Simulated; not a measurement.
**Two runs on Ir**

System: Ir (I4₁/amd, 2 atoms in the cell).
Method of run 1: DFT, PBE, plane waves, PAW, no spin polarisation.

Text and figures count atoms from 1; the logs count them from 0 in places.

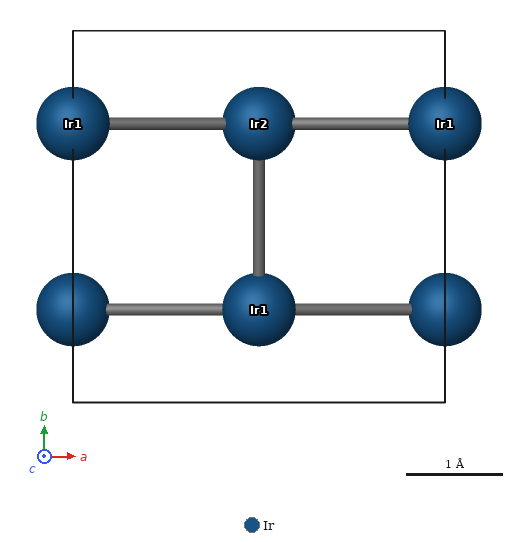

Fig. 1: The structure as given in the input (ball-and-stick view of the cell 2 times as large as that of the calculation, set on its symmetry axes, along the c axis; atoms are numbered from 1 in the order of the input). Near neighbours in the crystal (not all of them lie inside the picture): Ir has 6 Ir at 2.03 to 2.22 Å.

**Input file, run 1**
```yaml
crystal:
  lattice:
    - [-1.9511129674, 1.9511129674, 1.1075821003]
    - [1.9511129674, -1.9511129674, 1.1075821003]
    - [1.9511129674, 1.9511129674, -1.1075821003]
  atoms:
    - { symbol: Ir, position: [-0.375, -0.125, -0.25] }
    - { symbol: Ir, position: [0.375, 0.125, 0.25] }
kpoints:
  mp_grid: { grid: [18, 18, 18], shift: [0.5, 0.5, 0.5] }
scf:
  occupations: { method: fermi_dirac, width: 0.05 }
hamiltonian:
  xc: pbe
  pseudopotentials: { kind: paw }
output:
  forces: true
  stress: true
  write_density: true
  write_potential: true
  elf: true
  volumetric_format: npy
relax:
  f_tol: 0.005
  max_steps: 30
  cell: { stress_tol: 0.49, fix: [volume] }
```

Launched with:
```bash
dft run input.yaml --threads 1 --pin off --max-ram 2048MiB --backend cpu --events-out ev --progress --plain --runs-dir out
```

Hardware: 1 thread of Arm Neoverse V1, 24 GiB of memory available, shared host.

**Output, shortened to warnings, some set-up lines, iterations and results (run 1)**
```
Basis set: ecut = 420 eV, 327 PW (Γ), exchange–correlation on 40×40×40 points (8 copies of the dense FFT grid, shifted against one another)
Symmetry: 16 space group operations
k-points: 475 of 5832
Initial density: superposition of atomic densities (neutral atoms: chi_scale 0, normalization atom), corrected by the library's trained network
[...]
SCF iter   1: F=—  HF=-23846.982830 eV  |F-HF|=—  |Δ(HF+E_count)|=         —  Δρ=5.32e-2  dr2=2.19e-1  ethr=1.77e-3  ⟨swp⟩=6.0  Hψ=50298  notcnv=0
SCF iter   2: F=—  HF=-23846.977075 eV  |F-HF|=—  |Δ(HF+E_count)|=   5.75e-3  Δρ=3.01e-2  dr2=7.68e-2  ethr=6.45e-4  ⟨swp⟩=2.0  Hψ=15323  notcnv=0  defer=43
SCF iter   3: F=—  HF=-23846.937516 eV  |F-HF|=—  |Δ(HF+E_count)|=   3.96e-2  Δρ=2.08e-3  dr2=2.56e-4  ethr=2.26e-4  ⟨swp⟩=2.3  Hψ=16063  notcnv=0  defer=43
SCF iter   4: F=—  HF=-23846.937614 eV  |F-HF|=—  |Δ(HF+E_count)|=   9.81e-5  Δρ=6.37e-4  dr2=5.03e-5  ethr=7.54e-7  ⟨swp⟩=2.2  Hψ=18452  notcnv=0  defer=43
SCF iter   5: F=—  HF=-23846.937576 eV  |F-HF|=—  |Δ(HF+E_count)|=   3.84e-5  Δρ=7.85e-5  dr2=5.14e-7  ethr=1.48e-7  ⟨swp⟩=2.3  Hψ=16828  notcnv=0  defer=43
[... 31 lines ...]
SCF iter   5: F=-23847.096163 eV  HF=-23847.096163 eV  |F-HF|=7.28e-12  |Δ(HF+E_count)|=  4.73e-11  Δρ=3.79e-8  dr2=8.44e-14  ethr=1.00e-12  ⟨swp⟩=1.0  Hψ=9988  notcnv=0
SCF iter   6: F=-23847.096163 eV  HF=-23847.096163 eV  |F-HF|=7.28e-12  |Δ(HF+E_count)|=  7.28e-12  Δρ=1.17e-8  dr2=3.33e-15  ethr=1.00e-12  ⟨swp⟩=1.0  Hψ=9976  notcnv=0
SCF iter   7: F=-23847.096163 eV  HF=-23847.096163 eV  |F-HF|=7.28e-12  |Δ(HF+E_count)|=    0.00e0  Δρ=3.35e-9  dr2=9.85e-16  ethr=1.00e-12  ⟨swp⟩=3.9  Hψ=36554  notcnv=0
SCF 5 converged in 7 iterations: F = -23847.096163 eV  dr2 = 9.85e-16
relax step   5: F+E_penalty+E_count = -23847.09616317 eV  Δ(F+E_penalty+E_count) = -5.080e-5 eV  max|allowed force component| = 4.163e-17 eV/Å  Δτ_max = 0.0000 Å  P = …
basis re-selected at this cell: Δ(F+E_penalty+E_count) = -5.080e-5 eV, ΔP = -0.020 GPa vs the last step (what re-selecting the basis moved, of the pressure what is left beyond the Pulay correction that the steps carried, after the strain that the cell walked since its last selection, with what the …
SCF converged after 7 iterations
Free energy (F): -23847.096163 eV
Harris-Foulkes:  -23847.096163 eV  (|F-HF|=7.28e-12)
Internal energy: -23847.087581 eV  (E = F + TS)
E sigma→0 (E₀):  -23847.091872 eV
Entropy (-TS):   -0.008583 eV (-4.291 meV/atom)
Fermi energy:    46.865898 eV
--- Per-component energies (eV) ---
  E_band       = 451.734149
  E_kinetic    = 1348.739026
  E_local      = -1047.007157  (includes V_loc(G=0)·N_el)
  E_nonlocal   = 171.758454
  E_hartree    = 550.064626
  E_xc         = -561.417529
  E_vxc        = -634.367802  (∫ρ·V_xc dr)
  E_paw        = -18465.480303  (= ΣΔE_a)
  E_vpaw       = -487.517764  (= ΣTr[D̂ρ^β])
  E_aug_tail   = 0.000141  (compensation charges beyond the density's cutoff)
  E_ewald      = -5843.744838
  E_smearing   = -0.008583  (= −TS)
  E_closure    = -0.000000  (closes the sum)
  Σ components = -23847.096163   (vs F -23847.096163, Δ=0.00e0)
--- Forces (eV/Å), atoms counted from 1 ---
  atom   1  Ir    -0.00000000     0.00000000     0.00000000
  atom   2  Ir     0.00000000     0.00000000     0.00000000
  max |Σ_I F_I| component: 1.94e-16 eV/Å
--- Stress (GPa, compression-positive) ---
      837.946924       0.000000      -0.000000
        0.000000     837.946924      -0.000000
        0.000000       0.000000     838.134410
  P = ⅓ Tr σ = 838.0094 GPa (8380.094 kbar)
--- Relaxed structure (4 steps of the walk, 3 accepted, 1 SCFs on fresh bases) ---
  F+E_penalty+E_count = -23847.09616317 eV   max|allowed force component| = 4.163e-17 eV/Å   (the final SCF, on the basis selected at the relaxed cell)
  cell:  # Å, volume = 16.8656 Å³
    - [-1.9745382018422786, 1.9745382018422786, 1.0814580507225338]
    - [1.9745382018422786, -1.9745382018422786, 1.0814580507225338]
    - [1.9745382018422786, 1.9745382018422786, -1.0814580507225338]
  atoms:
[...]
```

Run 2 used a changed input.

**The two runs side by side**

| quantity | run 1 | run 2 |
| --- | --- | --- |
| outcome | converged | converged |
| free energy per atom (eV) | −11923.5481 | −11923.5479 |
| energy per atom, smearing taken to zero (eV) | −11923.5459 | −11923.5457 |
| pressure (GPa) | 838.01 | 838.17 |
| largest force (eV/Å) | 0.000 | 0.000 |
| SCF iterations | 31 | 31 |
| irreducible k-points | 475 | 480 |
| wall time (shared host) | 54 s | 52 s |

What was changed in the input?

The change (lines with − go, lines with + come):
```diff
-  mp_grid: { grid: [18, 18, 18], shift: [0.5, 0.5, 0.5] }
+  mp_grid: { grid: [18, 18, 18] }
```

The free energy of run 2 is 0.17 meV per atom higher, which measures how much it depends on this numerical setting. The pressure goes from 838.01 to 838.17 GPa. The number of SCF iterations is the same. The irreducible k-points go from 475 to 480.

**Output, shortened to warnings, some set-up lines, iterations and results (run 2)**
```
Basis set: ecut = 420 eV, 327 PW (Γ), exchange–correlation on 40×40×40 points (8 copies of the dense FFT grid, shifted against one another)
Symmetry: 16 space group operations
k-points: 480 of 5832
Initial density: superposition of atomic densities (neutral atoms: chi_scale 0, normalization atom), corrected by the library's trained network
[...]
SCF iter   1: F=—  HF=-23846.981553 eV  |F-HF|=—  |Δ(HF+E_count)|=         —  Δρ=5.32e-2  dr2=2.20e-1  ethr=1.77e-3  ⟨swp⟩=6.0  Hψ=50911  notcnv=0
SCF iter   2: F=—  HF=-23846.975825 eV  |F-HF|=—  |Δ(HF+E_count)|=   5.73e-3  Δρ=2.99e-2  dr2=7.59e-2  ethr=6.46e-4  ⟨swp⟩=2.0  Hψ=15482  notcnv=0  defer=44
SCF iter   3: F=—  HF=-23846.937068 eV  |F-HF|=—  |Δ(HF+E_count)|=   3.88e-2  Δρ=2.05e-3  dr2=2.44e-4  ethr=2.23e-4  ⟨swp⟩=2.2  Hψ=16194  notcnv=0  defer=45
SCF iter   4: F=—  HF=-23846.937161 eV  |F-HF|=—  |Δ(HF+E_count)|=   9.33e-5  Δρ=6.10e-4  dr2=4.57e-5  ethr=7.17e-7  ⟨swp⟩=2.2  Hψ=18753  notcnv=0  defer=45
SCF iter   5: F=—  HF=-23846.937126 eV  |F-HF|=—  |Δ(HF+E_count)|=   3.54e-5  Δρ=7.93e-5  dr2=5.04e-7  ethr=1.34e-7  ⟨swp⟩=2.4  Hψ=17218  notcnv=0  defer=45
[... 31 lines ...]
SCF iter   5: F=-23847.095821 eV  HF=-23847.095821 eV  |F-HF|=0.00e0  |Δ(HF+E_count)|=  6.18e-11  Δρ=4.25e-8  dr2=1.21e-13  ethr=1.00e-12  ⟨swp⟩=1.0  Hψ=10084  notcnv=0
SCF iter   6: F=-23847.095821 eV  HF=-23847.095821 eV  |F-HF|=1.82e-11  |Δ(HF+E_count)|=  7.28e-12  Δρ=1.40e-8  dr2=4.45e-15  ethr=1.00e-12  ⟨swp⟩=1.0  Hψ=10080  notcnv=0
SCF iter   7: F=-23847.095821 eV  HF=-23847.095821 eV  |F-HF|=3.64e-12  |Δ(HF+E_count)|=  1.09e-11  Δρ=2.96e-9  dr2=4.96e-16  ethr=1.00e-12  ⟨swp⟩=4.0  Hψ=37457  notcnv=0
SCF 5 converged in 7 iterations: F = -23847.095821 eV  dr2 = 4.96e-16
relax step   5: F+E_penalty+E_count = -23847.09582079 eV  Δ(F+E_penalty+E_count) = -3.755e-5 eV  max|allowed force component| = 0.000e0 eV/Å  Δτ_max = 0.0000 Å  P = +838.168 …
basis re-selected at this cell: Δ(F+E_penalty+E_count) = -3.755e-5 eV, ΔP = -0.019 GPa vs the last step (what re-selecting the basis moved, of the pressure what is left beyond the Pulay correction that the steps carried, after the strain that the cell walked since its last selection, with what the …
SCF converged after 7 iterations
Free energy (F): -23847.095821 eV
Harris-Foulkes:  -23847.095821 eV  (|F-HF|=3.64e-12)
Internal energy: -23847.087136 eV  (E = F + TS)
E sigma→0 (E₀):  -23847.091479 eV
Entropy (-TS):   -0.008685 eV (-4.342 meV/atom)
Fermi energy:    46.859392 eV
--- Per-component energies (eV) ---
  E_band       = 451.713939
  E_kinetic    = 1348.753450
  E_local      = -1046.969034  (includes V_loc(G=0)·N_el)
  E_nonlocal   = 171.725033
  E_hartree    = 550.041229
  E_xc         = -561.419981
  E_vxc        = -634.370521  (∫ρ·V_xc dr)
  E_paw        = -18465.474756  (= ΣΔE_a)
  E_vpaw       = -487.507588  (= ΣTr[D̂ρ^β])
  E_aug_tail   = 0.000141  (compensation charges beyond the density's cutoff)
  E_ewald      = -5843.743218
  E_smearing   = -0.008685  (= −TS)
  E_closure    = 0.000000  (closes the sum)
  Σ components = -23847.095821   (vs F -23847.095821, Δ=0.00e0)
--- Forces (eV/Å), atoms counted from 1 ---
  atom   1  Ir    -0.00000000     0.00000000     0.00000000
  atom   2  Ir    -0.00000000     0.00000000     0.00000000
  max |Σ_I F_I| component: 5.55e-17 eV/Å
--- Stress (GPa, compression-positive) ---
      838.140368       0.000000       0.000000
        0.000000     838.140368       0.000000
        0.000000       0.000000     838.223564
  P = ⅓ Tr σ = 838.1681 GPa (8381.681 kbar)
--- Relaxed structure (4 steps of the walk, 3 accepted, 1 SCFs on fresh bases) ---
  F+E_penalty+E_count = -23847.09582079 eV   max|allowed force component| = 0.000e0 eV/Å   (the final SCF, on the basis selected at the relaxed cell)
  cell:  # Å, volume = 16.8656 Å³
    - [-1.9744593217312647, 1.9744593217312647, 1.0815444614519387]
    - [1.9744593217312647, -1.9744593217312647, 1.0815444614519387]
    - [1.9744593217312647, 1.9744593217312647, -1.0815444614519387]
  atoms:
[...]
```

For both runs: Spin–orbit coupling is left out, which matters for Ir. The cell is under a pressure of 838 GPa at this level, so it is not at its equilibrium volume.
